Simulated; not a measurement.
System: V, space group Pm-3m (No. 221).

Structure:
```xyz
1
Lattice="2.3808 0.0000 0.0000 0.0000 2.3808 0.0000 0.0000 0.0000 2.3808" Properties=species:S:1:pos:R:3 pbc="T T T"
V     0.0000    0.0000    0.0000
```

Computed with an electronic-structure code: plane-wave DFT, scalar-relativistic PAW made under PBE with cores redone for the functional, no dispersion; the given relaxed cell is scaled uniformly, energy at zero smearing counts from the unscaled cell, pressure at the given Fermi-Dirac smearing is positive in compression. Level: LDA, no spin polarisation.

wave cutoff 420 eV; smearing width 0.1 eV; k mesh 15×15×15.

V(given) is 13.49 Å³/atom.

Predict the energy change per atom and pressure against V/V(given). The V/V(given) takes the values 0.88, 0.92, 0.96, 1.00, 1.04, 1.08, 1.12.

A third-order Birch–Murnaghan fit gives V0 = 13.54 Å³/atom, B0 = 159 GPa and B′ = 3.7. The energy change per atom is 123 meV at V/V(given) 0.88 and 76 meV at 1.12; the lowest computed point is at V/V(given) 1.00 (0 meV), in a single well. The pressure falls from 27.02 GPa at V/V(given) 0.88 to −14.12 GPa at 1.12, and changes sign near 1.01.

```csv
V/V(given),energy change per atom (meV),pressure (GPa)
0.88,123,27.02
0.92,52,16.53
0.96,13,7.90
1.00,0,0.77
1.04,8,-5.14
1.08,35,-10.05
1.12,76,-14.12
```

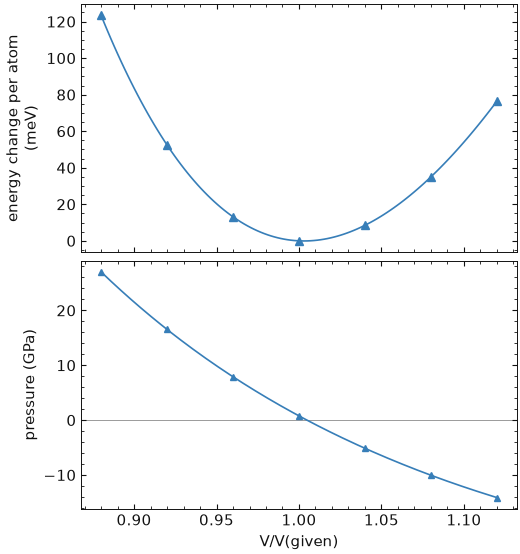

Timing: 7 timed runs behind this took 0.52 to 0.89 s of wall time each (median 0.54 s), on 2 threads (processor not recorded). The program was a development build.
